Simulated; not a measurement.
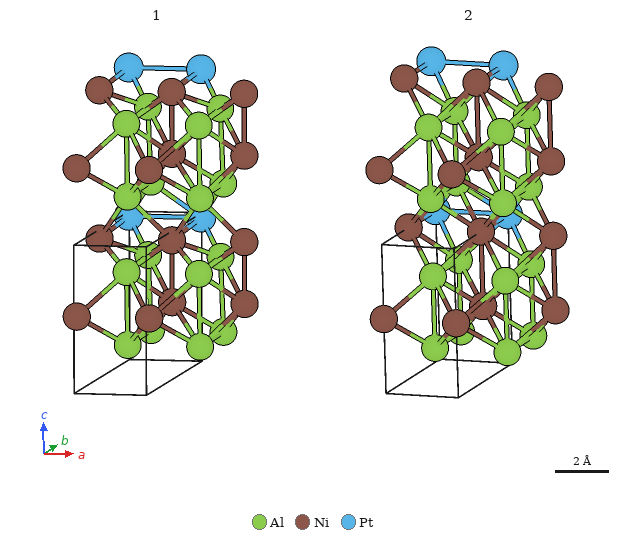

Two geometries of a crystal of Al₄Ni₃Pt (a generated structure, set up in P1) (coarse preliminary run), drawn at one scale. One is the start of a relaxation, the other its converged end. A ball-and-stick model of the cell of the calculation, repeated 2 × 1 × 2 with one cell outlined, seen slightly off an axis.

Computed with an electronic-structure code, DFT PBE, scalar-relativistic, plane waves, PAW. Settings: plane-wave cutoff 420 eV; k-point mesh 8 × 4 × 4; occupations gaussian; smearing width 0.2 eV; no spin polarisation; cell and atoms relaxed; force threshold 0.025 eV/Å; at most 60 steps.

> Which geometry has the lower energy?

Structure 2 is the relaxed one. The energy falls by 294 meV per atom in 4 accepted moves (5 points after the start). Largest force component: 3.7 eV/Å at the start, 0.0023 eV/Å at the end. The pressure goes from 13.32 to 0.03 GPa. At 1 point the geometry stayed and the basis and grid were re-selected for the new cell (energy shift of less than 0.05 meV per atom at most each time). The atom that moves furthest relative to the cell is a Ni atom (0.42 Å along [0 1 2]). By element the largest moves are Ni 0.42 Å, Pt 0.24 Å, Al 0.23 Å. Cell: a 2.964 → 2.967 Å (+0.1 %), b 5.896 → 5.880 Å (−0.3 %), c 5.867 → 5.875 Å (+0.1 %), α 90.2° → 90.0°, β 86.5° → 90.0°, γ 88.9° → 90.0°. Volume +0.2 %. Among the contacts that change: Al–Pt 2.121 → 2.620 Å, Al–Ni 2.960 → 2.487 Å, Al–Ni 3.017 → 2.554 Å, Al–Ni 2.939 → 2.554 Å. The space group (tolerance 0.01 Å) goes from P1 (No. 1) to P4/mmm (No. 123).

Cost: the PBE cell relaxation behind this (8 atoms in its input) took 4.3 min of wall time on one thread of AMD EPYC 7R43 (Zen 3), with a peak memory of 0.59 GiB. The command was `dft run input.yaml --threads 1 --pin off --max-ram 2560MiB --backend cpu --events-out ev --progress --plain --runs-dir out`. The host was shared, and the program was a development build.
